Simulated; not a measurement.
**Geometry relaxation of C (part 2 of 2)**

The same run, continued: C (P6/mmm, 1 atom in the cell); DFT, PBE, PAW with the program's default frozen-core files, scalar-relativistic, no spin polarisation; cutoff 420 eV, 24×24×22 k-mesh, Fermi–Dirac smearing of 0.1 eV. Its volume is 0.85 times that of the source entry. It belongs to a series of runs on one base structure; here: shape and atoms relaxed at 0.85 of the volume.

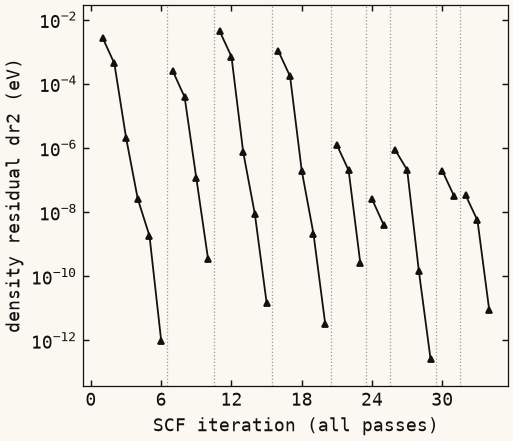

Figure 1. Convergence of the self-consistent field: density residual dr2 against the SCF iteration. The dotted lines part the SCF passes of the relaxation: geometry steps, rejected trials and re-solves on a re-selected basis. The 9 passes take 2 to 6 iterations each, 34 in all.

```
basis re-selected at this cell: Δ(F+E_penalty+E_count) = +1.528e-6 eV, ΔP = -0.000 GPa vs the last step (what re-selecting the basis moved, of the pressure what is left beyond the Pulay correction that the steps carried, after the strain that the cell walked since its last selection, with what the two solves' SCF thresholds leave and, on support functions, any second-order correction that the steps lacked; it is no measure of the basis error at this ecutwfc). This SCF's stress stands 1.68e-3 GPa from its target on what of the cell is left free (relax.cell.stress_tol is 8.00e-2 GPa) and its largest allowed force component is 0.00e0 eV/Å (relax.f_tol is 5.00e-3 eV/Å): within both
SCF converged after 3 iterations
Free energy (F): -247.855873 eV
Harris-Foulkes:  -247.855873 eV  (|F-HF|=1.11e-11)
Internal energy: -247.851472 eV  (E = F + TS)
E sigma→0 (E₀):  -247.853672 eV
Entropy (-TS):   -0.004401 eV (-4.401 meV/atom)
Fermi energy:    17.643014 eV
--- Per-component energies (eV) ---
  E_band       = 31.649005
  E_kinetic    = 91.938049
  E_local      = -29.921185  (includes V_loc(G=0)·N_el)
  E_nonlocal   = 27.438071
  E_hartree    = 4.627940
  E_xc         = -49.128063
  E_vxc        = -61.090931  (∫ρ·V_xc dr)
  E_paw        = -98.685041  (= ΣΔE_a)
  E_vpaw       = -5.970887  (= ΣTr[D̂ρ^β])
  E_aug_tail   = 0.000008  (compensation charges beyond the density's cutoff)
  E_ewald      = -194.121250
  E_smearing   = -0.004401  (= −TS)
  E_closure    = 0.000000  (closes the sum)
  Σ components = -247.855873   (vs F -247.855873, Δ=0.00e0)
--- Forces (eV/Å), atoms counted from 1 ---
  atom   1  C      0.00000000     0.00000000     0.00000000
  max |Σ_I F_I| component: 2.57e-34 eV/Å
--- Stress (GPa, compression-positive) ---
       67.472475       0.000000       0.000000
       -0.000000      67.472475       0.000000
        0.000000       0.000000      67.474995
  P = ⅓ Tr σ = 67.4733 GPa (674.733 kbar)
--- Band table (eV; the first three rows and the last of 732) ---
  k-point 0: bands = ["-6.8772", "26.3022", "26.3022", "34.8607", "47.0382", "49.9756"]
  k-point 1: bands = ["-6.7731", "26.3889", "26.3889", "33.8327", "47.8917", "50.1008"]
  k-point 2: bands = ["-6.4611", "26.6502", "26.6502", "31.4286", "49.6947", "50.4771"]
  k-point 731: bands = ["11.5751", "17.7778", "17.7778", "24.1879", "32.0958", "32.0958"]
--- Relaxed structure (7 steps of the walk, 6 accepted, 2 SCFs on fresh bases) ---
  F+E_penalty+E_count = -247.85587297 eV   max|allowed force component| = 0.000e0 eV/Å   (the final SCF, on the basis selected at the relaxed cell)
  cell:  # Å, volume = 4.8082 Å³
    - [1.8971529864123269, -2.8325625023194725e-11, 0.0]
    - [-0.9485764931816327, 1.642982681112752, 0.0]
    - [0.0, 0.0, 1.5425728633738522]
  atoms:
    - { symbol: C, position: [0.0, 0.0, 0.0] }
```

## File rho_z.tsv
```
# z_ang	rho[e/angstrom^3]
# format = dft-planar-average/11
# lattice	1.897152986	-0.000000000	0.000000000
# lattice	-0.948576493	1.642982681	0.000000000
# lattice	0.000000000	0.000000000	1.542572863
# sites	1
# site	6	0.000000000	0.000000000	0.000000000
0.000000	1.020037e0
0.128548	1.000732e0
0.257095	9.396638e-1
0.385643	8.418556e-1
0.514191	7.345191e-1
0.642739	6.531574e-1
0.771286	6.230869e-1
0.899834	6.531574e-1
1.028382	7.345191e-1
1.156930	8.418556e-1
1.285477	9.396638e-1
1.414025	1.000732e0
```

## File v_z.tsv
```
# z_ang	v_es[eV]	v_tot[eV]
# format = dft-planar-average/11
# xc	pbe
# density_cutoff_ev	1680
# datasets	C=:simpson_from_first_knot:soft
# lattice	1.897152986	-0.000000000	0.000000000
# lattice	-0.948576493	1.642982681	0.000000000
# lattice	0.000000000	0.000000000	1.542572863
# sites	1
# site	6	0.000000000	0.000000000	0.000000000
0.000000	-8.379953e0	-2.438466e1
0.128548	-6.803363e0	-2.265325e1
0.257095	-2.659890e0	-1.805725e1
0.385643	2.757376e0	-1.197095e1
0.514191	8.026109e0	-5.922320e0
0.642739	1.159291e1	-1.754946e0
0.771286	1.271468e1	-4.411709e-1
0.899834	1.159291e1	-1.754946e0
1.028382	8.026109e0	-5.922320e0
1.156930	2.757376e0	-1.197095e1
1.285477	-2.659890e0	-1.805725e1
1.414025	-6.803363e0	-2.265325e1
```

## Trajectory as extended XYZ (Å, eV, eV/Å), 9 frames, from step=1 to step=9
```
1
Lattice="1.9334 0.0000 0.0000 -0.9667 1.6744 0.0000 0.0000 0.0000 1.4852" Properties=species:S:1:pos:R:3:forces:R:3 step=1 energy=-247.80529 pressure_GPa=82.55
C     0.0000    0.0000    0.0000    0.0000   0.0000   0.0000
1
Lattice="1.9198 0.0000 0.0000 -0.9599 1.6626 0.0000 0.0000 0.0000 1.5064" Properties=species:S:1:pos:R:3:forces:R:3 step=2 energy=-247.83093 pressure_GPa=76.44
C     0.0000    0.0000    0.0000    0.0000   0.0000   0.0000
1
Lattice="1.8744 0.0000 0.0000 -0.9372 1.6233 0.0000 0.0000 0.0000 1.5802" Properties=species:S:1:pos:R:3:forces:R:3 step=3 energy=-247.82880 pressure_GPa=59.98 accepted=F
C     0.0000    0.0000    0.0000    0.0000   0.0000   0.0000
1
Lattice="1.8968 0.0000 0.0000 -0.9484 1.6427 0.0000 0.0000 0.0000 1.5431" Properties=species:S:1:pos:R:3:forces:R:3 step=4 energy=-247.85531 pressure_GPa=67.05
C     0.0000    0.0000    0.0000    0.0000   0.0000   0.0000
1
Lattice="1.8975 0.0000 0.0000 -0.9488 1.6433 0.0000 0.0000 0.0000 1.5420" Properties=species:S:1:pos:R:3:forces:R:3 step=5 energy=-247.85533 pressure_GPa=67.31
C     0.0000    0.0000    0.0000    0.0000   0.0000   0.0000
1
Lattice="1.8974 0.0000 0.0000 -0.9487 1.6432 0.0000 0.0000 0.0000 1.5421" Properties=species:S:1:pos:R:3:forces:R:3 step=6 energy=-247.85533 pressure_GPa=67.27
C     0.0000    0.0000    0.0000    0.0000   0.0000   0.0000
1
Lattice="1.8974 0.0000 0.0000 -0.9487 1.6432 0.0000 0.0000 0.0000 1.5421" Properties=species:S:1:pos:R:3:forces:R:3 step=7 energy=-247.85587 pressure_GPa=67.57
C     0.0000    0.0000    0.0000    0.0000   0.0000   0.0000
1
Lattice="1.8972 0.0000 0.0000 -0.9486 1.6430 0.0000 0.0000 0.0000 1.5426" Properties=species:S:1:pos:R:3:forces:R:3 step=8 energy=-247.85587 pressure_GPa=67.47
C     0.0000    0.0000    0.0000    0.0000   0.0000   0.0000
1
Lattice="1.8972 0.0000 0.0000 -0.9486 1.6430 0.0000 0.0000 0.0000 1.5426" Properties=species:S:1:pos:R:3:forces:R:3 step=9 energy=-247.85587 pressure_GPa=67.47
C     0.0000    0.0000    0.0000    0.0000   0.0000   0.0000
```

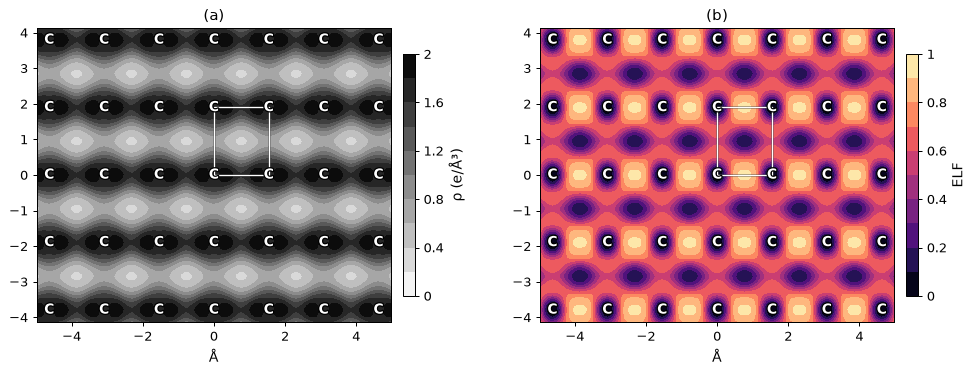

Figure 2. (a) valence pseudo-density; (b) ELF on the (11̄0) plane of the conventional cell. The section cuts through C sites. C–C (1.54 Å): ρ is about 1.6 e/Å³ halfway; the ELF peaks at about 0.90 between the atoms, which marks localised, shared-pair bonding. Away from the nuclei the density in this plane falls to 0.36 e/Å³ at its lowest. In a PAW calculation such maps are meaningful between the atoms, not at the nuclei.

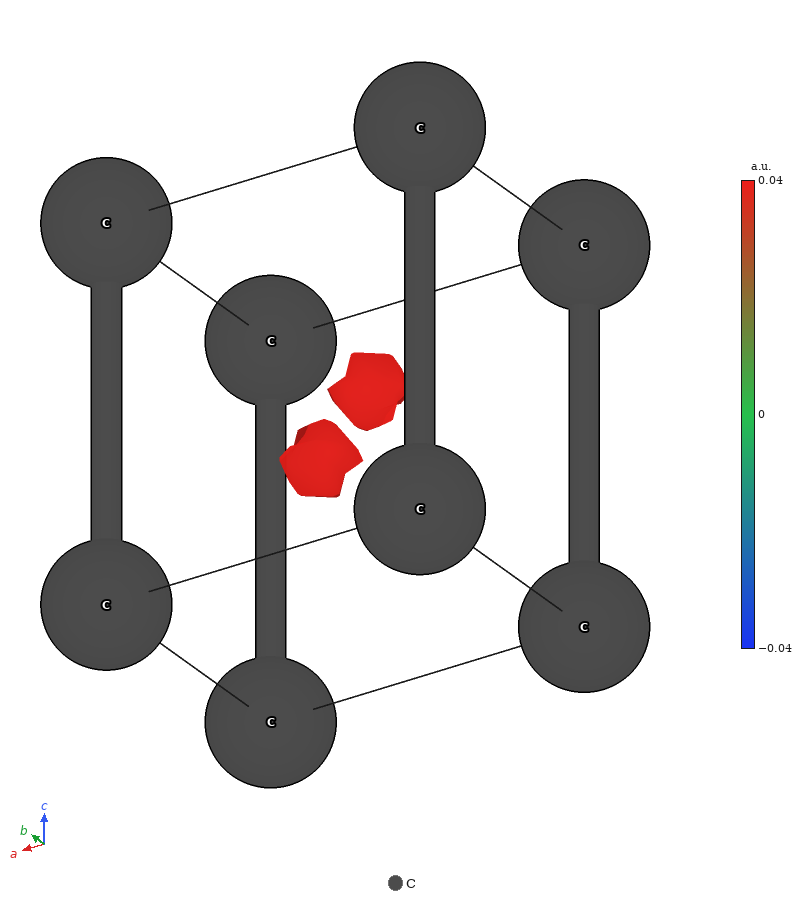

Figure 3. Non-covalent interaction (NCI) plot: the surface where the reduced density gradient is 0.5, for densities under 0.05 a.u., coloured by sign(λ₂)ρ; seen at an oblique angle. The outline is the cell set on symmetry axes.

This output came from the following input.

## The input
```yaml
crystal:
  lattice:
    - [1.9334456797, 0.0, 0.0]
    - [-0.9667228398, 1.6744130755, 0.0]
    - [0.0, 0.0, 1.4852051435]
  atoms:
    - { symbol: C, position: [0.0, 0.0, 0.0] }
kpoints:
  mp_grid: { grid: [24, 24, 22] }
scf:
  occupations: { method: fermi_dirac, width: 0.1 }
hamiltonian:
  xc: pbe
  pseudopotentials: { kind: paw }
output:
  forces: true
  stress: true
  write_density: true
  write_potential: true
  elf: true
  volumetric_format: npy
relax:
  f_tol: 0.005
  max_steps: 30
  cell: { stress_tol: 0.08, fix: [volume] }
```

Command:
```bash
dft run input.yaml --threads 1 --pin off --max-ram 2048MiB --backend cpu --events-out ev --progress --plain --runs-dir out
```

## Summary

```csv
quantity,value
outcome,converged
space group (tolerance 0.01 Å),P6/mmm (191)
electrons treated,4
free energy,−247.8559 eV
Fermi energy,17.643 eV
pressure,67.47 GPa
final volume,4.81 Å³
largest force (length of the vector) at the end,under 0.001 eV/Å
final cell,"a = 1.897 Å, b = 1.897 Å, c = 1.543 Å, α = 90.00°, β = 90.00°, γ = 120.00°"
hardware,"1 thread of Intel Xeon (Sapphire Rapids), 32 GiB of memory available, shared host"
wall time,14 s
peak memory,0.37 GiB
```

## Notes

The cell is under a pressure of 67 GPa at this level, so it is not at its volume of zero pressure.
